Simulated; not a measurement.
# Thickness series of a Zr/SiC/Zr junction, part 5 of 6

Aim: the conductance of Zr/SiC/Zr junctions as the barrier thickens. Both electrodes are Zr hcp(0001); the barrier is SiC wurtzite(0001) (whole bilayers). In the first transport cell, after relaxation, the nearest pair of electrode and barrier is Zr–C at 2.49 Å, at a slant, at the lower face and Zr–Si at 2.81 Å, at a slant, at the upper one. All share a net of side 3.09 Å, which strains the lower electrode by -4.3 % and the barrier by +0.0 %, against typed lattice constants near PBE's. The first steps treat the bulk electrodes alone.

PBE DFT, plane waves, PAW files (the session's first sound run).

So far, transmission at the Fermi level (a spin, zone mean): step 4 (transmission over a wide range of energy) 0.00631; step 5 (conductance, atomic planes in the barrier 4, gap between the electrodes 7.1 Å) 0.135; step 6 (conductance on a fine mesh, 30 atoms) 0.00675. Also channels of the lower lead: step 4 0.868; step 6 0.799.

## Step 7: Conductance on a fine mesh, atomic planes in the barrier 12, gap between the electrodes 17.24 Å

Level of this step: PBE DFT, plane waves, PAW files; ballistic transmission by layer matching between semi-infinite leads.

System of this step: Zr/SiC/Zr. The cell holds 34 atoms: 22 Zr, 6 C and 6 Si. Cell: a = 3.090 Å, b = 3.090 Å, c = 85.398 Å, α = 90.0°, β = 90.0°, γ = 120.0°. Regions: left electrode, 11 atoms (11 Zr); barrier, 12 atoms (6 C and 6 Si); right electrode, 11 atoms (11 Zr). Vacuum lies along c.

Barrier layers are added or taken out in the middle, and the relaxed faces stay.

Input file input.yaml:

```yaml
crystal:
  lattice:
    - [3.09, 0.0, 0.0]
    - [-1.545, 2.6760184977, 0.0]
    - [0.0, 0.0, 85.3976318228]
  atoms:
    - { symbol: Zr, position: [0.33333333, 0.66666667, 0.0819694862] }
    - { symbol: Zr, position: [0.0, 0.0, 0.1136526726] }
    - { symbol: Zr, position: [0.33333333, 0.66666667, 0.1453358591] }
    - { symbol: Zr, position: [0.0, 0.0, 0.1770190455] }
    - { symbol: Zr, position: [0.33333333, 0.66666667, 0.208702232] }
    - { symbol: Zr, position: [0.0, 0.0, 0.2403854184] }
    - { symbol: Zr, position: [0.33333333, 0.66666667, 0.2720686049] }
    - { symbol: Zr, position: [0.0, 0.0, 0.3037517913] }
    - { symbol: Zr, position: [0.33333333, 0.66666667, 0.3354349778] }
    - { symbol: Zr, position: [0.0, 0.0, 0.3671181643] }
    - { symbol: Zr, position: [0.33333333, 0.66666667, 0.3990404012] }
    - { symbol: C, position: [0.66666667, 0.33333333, 0.4193482938] }
    - { symbol: Si, position: [0.0, 0.0, 0.4269223611] }
    - { symbol: C, position: [0.0, 0.0, 0.4491980195] }
    - { symbol: Si, position: [0.66666667, 0.33333333, 0.4565793324] }
    - { symbol: C, position: [0.66666667, 0.33333333, 0.4788810753] }
    - { symbol: Si, position: [0.0, 0.0, 0.4863102623] }
    - { symbol: C, position: [0.0, 0.0, 0.5085619997] }
    - { symbol: Si, position: [0.66666667, 0.33333333, 0.5159433126] }
    - { symbol: C, position: [0.66666667, 0.33333333, 0.5382450555] }
    - { symbol: Si, position: [0.0, 0.0, 0.5456742425] }
    - { symbol: C, position: [0.0, 0.0, 0.5679259799] }
    - { symbol: Si, position: [0.66666667, 0.33333333, 0.5755004201] }
    - { symbol: Zr, position: [0.0, 0.0, 0.6009662103] }
    - { symbol: Zr, position: [0.66666667, 0.33333333, 0.6328818357] }
    - { symbol: Zr, position: [0.0, 0.0, 0.6645650222] }
    - { symbol: Zr, position: [0.66666667, 0.33333333, 0.6962482087] }
    - { symbol: Zr, position: [0.0, 0.0, 0.7279313951] }
    - { symbol: Zr, position: [0.66666667, 0.33333333, 0.7596145816] }
    - { symbol: Zr, position: [0.0, 0.0, 0.791297768] }
    - { symbol: Zr, position: [0.66666667, 0.33333333, 0.8229809545] }
    - { symbol: Zr, position: [0.0, 0.0, 0.8546641409] }
    - { symbol: Zr, position: [0.66666667, 0.33333333, 0.8863473274] }
    - { symbol: Zr, position: [0.0, 0.0, 0.9180305138] }
kpoints:
  mp_grid: { grid: [12, 12, 1] }
scf:
  occupations: { method: fermi_dirac, width: 0.1 }
  max_iter: 150
hamiltonian:
  xc: pbe
output:
  transmission:
    kmesh: [30, 30]
    e_range: [-0.26, 0.27]
    de: 0.0375
    leads: [[4, 6], [28, 30]]
```

Launch:

```console
$ dft run input.yaml --threads 4 --pin off --max-ram 12288MiB --backend cpu --events-out ev --progress --plain --runs-dir out
```

Numbers of over 12 decimals in the logs are rounded to 6 here.

The log of the run:

```text
[...]
Crystal: 34 atoms, lattice volume = 706.144 Å³
Basis set: ecut = 420 eV, 13737 PW (Γ)
Bands: 190, of which v1, the nominal top of the filled ones, is band 156 counted from 1 (155 counted from 0)
Symmetry: 6 space group operations
[...]
k-points: 19 of 144 (time reversal used)
[...]
channels       : 7.988889e-1 a spin
[...]
slowest decay  : 0.0058 /Å at (0.1333, 0.1000)
[...]
filled         : 33.9 meV under the level at which it is neutral
    channels       : 7.988889e-1 a spin
[...]
slowest decay  : 0.0092 /Å at (0.1333, 0.1000)
  junction   : crystal 0 to crystal 1, 19.87 to 61.51 Å
    transmission   : 2.977438e-4 a spin
[...]
resistance     : 3.5363e0 Ω µm² beyond half of each lead's own
[key lines of the parts left out:]
SCF converged after 12 iterations
Free energy (F): -97365.226720 eV
Fermi energy:    11.606891 eV
```

The job ended after 9.6 min (4 threads of Arm Neoverse V1, shared host; peak memory 3.7 GiB; 25 min of CPU time).

G = 2.8e11 S/m² (1/G = 3.54 Ω µm²), 0.045 times the step before of this kind. Apart from band edges and resonances, the largest error estimate is 26 %, from the leads' potential steps. For edges and narrow resonances that could lie between the energies solved the program puts 42 %, while dropping every other energy moves G by 0.1 %. In the worse lead the potential repeats within 58 meV, which the program flags as too much for a lead, so G carries that doubt.

## Step 8: Conductance on a fine mesh, atomic planes in the barrier 16, gap between the electrodes 22.31 Å

System of this step: Zr/SiC/Zr. The cell holds 38 atoms: 22 Zr, 8 C and 8 Si. Its edges and angles: a = 3.090 Å, b = 3.090 Å, c = 90.467 Å, α = 90.0°, β = 90.0°, γ = 120.0°. Regions: left electrode, 11 atoms (11 Zr); barrier, 16 atoms (8 C and 8 Si); right electrode, 11 atoms (11 Zr). Vacuum lies along c.

Barrier layers are added or taken out in the middle, and the relaxed faces stay.

Input file input.yaml:

```yaml
crystal:
  lattice:
    - [3.09, 0.0, 0.0]
    - [-1.545, 2.6760184977, 0.0]
    - [0.0, 0.0, 90.4671751508]
  atoms:
    - { symbol: Zr, position: [0.33333333, 0.66666667, 0.077376131] }
    - { symbol: Zr, position: [0.0, 0.0, 0.1072838748] }
    - { symbol: Zr, position: [0.33333333, 0.66666667, 0.1371916185] }
    - { symbol: Zr, position: [0.0, 0.0, 0.1670993623] }
    - { symbol: Zr, position: [0.33333333, 0.66666667, 0.197007106] }
    - { symbol: Zr, position: [0.0, 0.0, 0.2269148498] }
    - { symbol: Zr, position: [0.33333333, 0.66666667, 0.2568225935] }
    - { symbol: Zr, position: [0.0, 0.0, 0.2867303373] }
    - { symbol: Zr, position: [0.33333333, 0.66666667, 0.316638081] }
    - { symbol: Zr, position: [0.0, 0.0, 0.3465458248] }
    - { symbol: Zr, position: [0.33333333, 0.66666667, 0.3766792232] }
    - { symbol: C, position: [0.66666667, 0.33333333, 0.3958491147] }
    - { symbol: Si, position: [0.0, 0.0, 0.4029987512] }
    - { symbol: C, position: [0.0, 0.0, 0.4240261401] }
    - { symbol: Si, position: [0.66666667, 0.33333333, 0.4309938236] }
    - { symbol: C, position: [0.66666667, 0.33333333, 0.4520458352] }
    - { symbol: Si, position: [0.0, 0.0, 0.4590587101] }
    - { symbol: C, position: [0.0, 0.0, 0.4800635185] }
    - { symbol: Si, position: [0.66666667, 0.33333333, 0.487031202] }
    - { symbol: C, position: [0.66666667, 0.33333333, 0.5080832137] }
    - { symbol: Si, position: [0.0, 0.0, 0.5150960885] }
    - { symbol: C, position: [0.0, 0.0, 0.5361008969] }
    - { symbol: Si, position: [0.66666667, 0.33333333, 0.5430685804] }
    - { symbol: C, position: [0.66666667, 0.33333333, 0.5641205921] }
    - { symbol: Si, position: [0.0, 0.0, 0.5711334669] }
    - { symbol: C, position: [0.0, 0.0, 0.5921382753] }
    - { symbol: Si, position: [0.66666667, 0.33333333, 0.5992882637] }
    - { symbol: Zr, position: [0.0, 0.0, 0.6233270178] }
    - { symbol: Zr, position: [0.66666667, 0.33333333, 0.6534541752] }
    - { symbol: Zr, position: [0.0, 0.0, 0.683361919] }
    - { symbol: Zr, position: [0.66666667, 0.33333333, 0.7132696627] }
    - { symbol: Zr, position: [0.0, 0.0, 0.7431774065] }
    - { symbol: Zr, position: [0.66666667, 0.33333333, 0.7730851502] }
    - { symbol: Zr, position: [0.0, 0.0, 0.802992894] }
    - { symbol: Zr, position: [0.66666667, 0.33333333, 0.8329006377] }
    - { symbol: Zr, position: [0.0, 0.0, 0.8628083815] }
    - { symbol: Zr, position: [0.66666667, 0.33333333, 0.8927161252] }
    - { symbol: Zr, position: [0.0, 0.0, 0.922623869] }
kpoints:
  mp_grid: { grid: [12, 12, 1] }
scf:
  occupations: { method: fermi_dirac, width: 0.1 }
  max_iter: 150
hamiltonian:
  xc: pbe
output:
  transmission:
    kmesh: [30, 30]
    e_range: [-0.26, 0.27]
    de: 0.0375
    leads: [[4, 6], [32, 34]]
```

The log of the run:

```text
[...]
Crystal: 38 atoms, lattice volume = 748.064 Å³
Basis set: ecut = 420 eV, 14547 PW (Γ)
Bands: 202, of which v1, the nominal top of the filled ones, is band 164 counted from 1 (163 counted from 0)
Symmetry: 6 space group operations
[...]
k-points: 19 of 144 (time reversal used)
[...]
channels       : 7.988889e-1 a spin
[...]
slowest decay  : 0.0057 /Å at (0.1333, 0.1000)
[...]
filled         : 33.9 meV under the level at which it is neutral
    channels       : 7.988889e-1 a spin
[...]
slowest decay  : 0.0092 /Å at (0.1333, 0.1000)
  junction   : crystal 0 to crystal 1, 19.87 to 66.58 Å
    transmission   : 1.802657e-5 a spin
[...]
resistance     : 5.9113e1 Ω µm² beyond half of each lead's own
[key lines of the parts left out:]
SCF converged after 13 iterations
Free energy (F): -99139.534985 eV
Fermi energy:    11.573306 eV
```

Elapsed: 10 min, on 4 threads; peak memory 4.1 GiB; 31 min of CPU time.

G = 1.7e10 S/m² (1/G = 59.1 Ω µm²), 0.060 times the step before of this kind. Apart from band edges and resonances, the largest error estimate is 28 %, from the leads' potential steps. For edges and narrow resonances that could lie between the energies solved the program puts 994 %, while dropping every other energy moves G by 0.2 %. In the worse lead the potential repeats within 58 meV, which the program flags as too much for a lead, so G carries that doubt.

## Step 9: Side by side

Times are for 4 threads of Arm Neoverse V1, shared host. The runs compared:

| no. | gap between the electrodes (Å) | junction conductance (S/m²) | resistance-area product beyond the leads (Ω um²) | time | memory (GiB) |
| --- | --- | --- | --- | --- | --- |
| 1 | 7.1 | 1.28e14 | 0.006454 | 7.2 min | 3.0 |
| 2 | 12.17 | 6.34e12 | 0.1564 | 8.4 min | 3.3 |
| 3 | 17.24 | 2.83e11 | 3.536 | 9.6 min | 3.7 |
| 4 | 22.31 | 1.69e10 | 59.11 | 10 min | 4.1 |

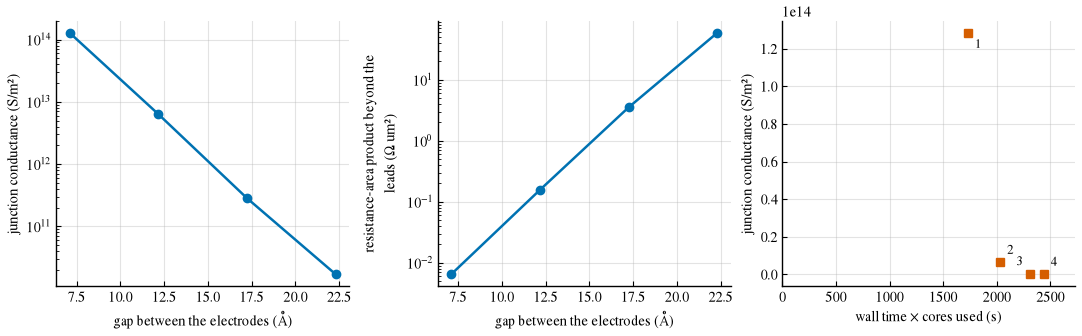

The series as plots; the last panel sets the first result against cost, with the runs numbered as in the table.

The runs together. The transmission, zone mean by energy, zero at the Fermi level:

| energy (eV) | 7.1 | 12.17 | 17.24 | 22.31 |
| --- | --- | --- | --- | --- |
| -0.260 | 0.116 | 0.00760 | 3.8e-4 | 2.6e-5 |
| -0.223 | 0.116 | 0.00738 | 3.5e-4 | 2.3e-5 |
| -0.185 | 0.114 | 0.00706 | 3.2e-4 | 2.1e-5 |
| -0.147 | 0.108 | 0.00674 | 3.0e-4 | 2.0e-5 |
| -0.110 | 0.112 | 0.00673 | 2.9e-4 | 1.9e-5 |
| -0.072 | 0.118 | 0.00692 | 2.8e-4 | 1.8e-5 |
| -0.035 | 0.113 | 0.00657 | 2.9e-4 | 1.8e-5 |
| 0.003 | 0.135 | 0.00675 | 3.0e-4 | 1.8e-5 |
| 0.040 | 0.173 | 0.00727 | 3.4e-4 | 1.8e-5 |
| 0.077 | 0.158 | 0.00687 | 3.3e-4 | 1.8e-5 |
| 0.115 | 0.160 | 0.00734 | 3.5e-4 | 2.0e-5 |
| 0.152 | 0.159 | 0.00724 | 3.5e-4 | 2.0e-5 |
| 0.190 | 0.137 | 0.00628 | 3.2e-4 | 1.8e-5 |
| 0.228 | 0.137 | 0.00562 | 2.9e-4 | 1.6e-5 |
| 0.265 | 0.124 | 0.00388 | 2.0e-4 | 1.1e-5 |

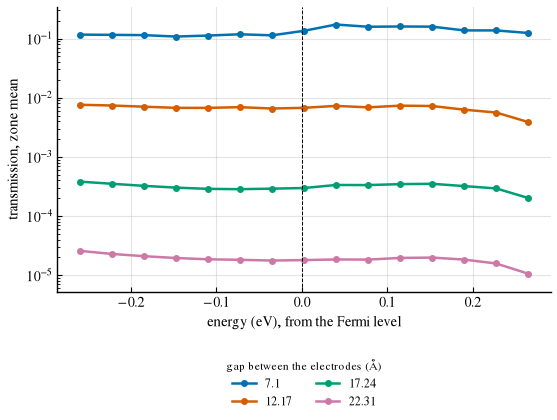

Transmission, zone mean against energy.

## Step 10: Decay with thickness

This step: Fit of the logarithm of the conductance against the barrier's thickness, from PBE DFT, plane waves, PAW files.

No new run: the logarithm is fitted against the thickness.

Numbers from this step:

```yaml
decay_constant_of_the_conductance: 0.59 Å⁻¹
r_m_s_misfit_of_ln_g: 0.07
```

From the end points alone, β = ln(1.28e+14 / 1.69e+10) / 15.21 Å = 8.94 / 15.21 Å = 0.59 Å⁻¹. One end point carries an error estimate of 50 %; a factor of 1.5 on it would move β by 0.03 Å⁻¹.

## Step 11: The same cell, other settings, 30 atoms

This step: PBE DFT, plane waves, PAW files; ballistic transmission by layer matching between semi-infinite leads; changed: scf.NELM = 400.

System of this step: Zr/SiC/Zr. The cell holds 30 atoms: 22 Zr, 4 C and 4 Si. Its edges and angles: a = 3.090 Å, b = 3.090 Å, c = 80.328 Å, α = 90.0°, β = 90.0°, γ = 120.0°. Regions: left electrode, 11 atoms (11 Zr); barrier, 8 atoms (4 C and 4 Si); right electrode, 11 atoms (11 Zr). Vacuum lies along c.

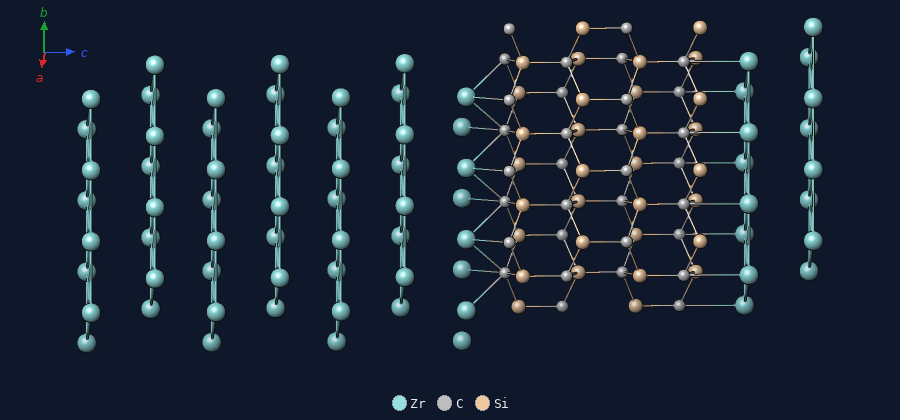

The cell of this step (zirconium light teal, carbon light grey, silicon light orange). Drawn is a stretch of 31 Å of the 66 Å that the atoms span along c, seen along the normal of the bc plane, with neighbouring cells across it. Bonds to atoms that aren't drawn are left out.

This run repeats an earlier one, its twin (the spectrum run, 8 atomic planes between the electrodes), with one setting changed (scf.NELM; files written aside). The setting was drawn as a possible misstep, on purpose. Where the input is shown as a difference, that is against the step before, not the twin.

Input file input.yaml:

```yaml
crystal:
  lattice:
    - [3.09, 0.0, 0.0]
    - [-1.545, 2.6760184977, 0.0]
    - [0.0, 0.0, 80.3280884947]
  atoms:
    - { symbol: Zr, position: [0.33333333, 0.66666667, 0.0871426189] }
    - { symbol: Zr, position: [0.0, 0.0, 0.1208253461] }
    - { symbol: Zr, position: [0.33333333, 0.66666667, 0.1545080733] }
    - { symbol: Zr, position: [0.0, 0.0, 0.1881908005] }
    - { symbol: Zr, position: [0.33333333, 0.66666667, 0.2218735277] }
    - { symbol: Zr, position: [0.0, 0.0, 0.2555562549] }
    - { symbol: Zr, position: [0.33333333, 0.66666667, 0.2892389821] }
    - { symbol: Zr, position: [0.0, 0.0, 0.3229217093] }
    - { symbol: Zr, position: [0.33333333, 0.66666667, 0.3566044365] }
    - { symbol: Zr, position: [0.0, 0.0, 0.3902871637] }
    - { symbol: Zr, position: [0.33333333, 0.66666667, 0.424224028] }
    - { symbol: C, position: [0.66666667, 0.33333333, 0.4458135612] }
    - { symbol: Si, position: [0.0, 0.0, 0.4538656315] }
    - { symbol: C, position: [0.0, 0.0, 0.4775471171] }
    - { symbol: Si, position: [0.66666667, 0.33333333, 0.4853942681] }
    - { symbol: C, position: [0.66666667, 0.33333333, 0.5091034845] }
    - { symbol: Si, position: [0.0, 0.0, 0.517001531] }
    - { symbol: C, position: [0.0, 0.0, 0.540657586] }
    - { symbol: Si, position: [0.66666667, 0.33333333, 0.5487100526] }
    - { symbol: Zr, position: [0.0, 0.0, 0.5757830008] }
    - { symbol: Zr, position: [0.66666667, 0.33333333, 0.6097128363] }
    - { symbol: Zr, position: [0.0, 0.0, 0.6433955635] }
    - { symbol: Zr, position: [0.66666667, 0.33333333, 0.6770782907] }
    - { symbol: Zr, position: [0.0, 0.0, 0.7107610179] }
    - { symbol: Zr, position: [0.66666667, 0.33333333, 0.7444437451] }
    - { symbol: Zr, position: [0.0, 0.0, 0.7781264723] }
    - { symbol: Zr, position: [0.66666667, 0.33333333, 0.8118091995] }
    - { symbol: Zr, position: [0.0, 0.0, 0.8454919267] }
    - { symbol: Zr, position: [0.66666667, 0.33333333, 0.8791746539] }
    - { symbol: Zr, position: [0.0, 0.0, 0.9128573811] }
kpoints:
  mp_grid: { grid: [12, 12, 1] }
scf:
  occupations: { method: fermi_dirac, width: 0.1 }
  max_iter: 150
  NELM: 400
hamiltonian:
  xc: pbe
output:
  transmission:
    kmesh: [12, 12]
    e_range: [-2.5, 2.5]
    de: 0.1
    leads: [[4, 6], [24, 26]]
  dos: { projected: true, e_range: [-6, 5], de: 0.05 }
  write_potential: true
  write_density: true
  volumetric_format: npy
```

The log of the run:

```text
Error: YAML parse error: error: line 42 column 3: unknown field `NELM`, expected one of max_iter, algorithm, n_extra_bands, self_checks, convergence, lower_state_search, omitted_lower_state_checks, lower_solution_reach, mixing, occupations, eigensolver, initial_density, exx
  --> <input>:42:3
   |
40 |   occupations: { method: fermi_dirac, width: 0.1 }
41 |   max_iter: 150
42 |   NELM: 400
   |   ^ unknown field `NELM`, expected one of max_iter, algorithm, n_extra_bands, self_checks, convergence, lower_state_search, omitted_lower_state_checks, lower_solution_reach, mixing, occupations, eigensolver, initial_density, exx
43 | hamiltonian:
44 |   xc: pbe
   |
```

Wall time 0.02 s (4 threads); peak memory 0.021 GiB.

The input was rejected at the start.

The program's message: “Error: YAML parse error: error: line 42 column 3: unknown field `NELM`, expected one of max_iter, algorithm, n_extra_bands, self_checks, convergence, lower_state_search, omitted_lower_state_checks, lo …”

The change that led to it: scf.NELM = 400.

(Continued in part 6 of 6.)

[Logs are printed without paths, hosts, clocks, repeated set-up lines and the standing remarks that a program may print on its own settings, such as how far it seeks lower states.]

[Hosts, paths, dates, database ids (printed as entryN), source tags and the programs' standing remarks are cut or masked in the printed files.]
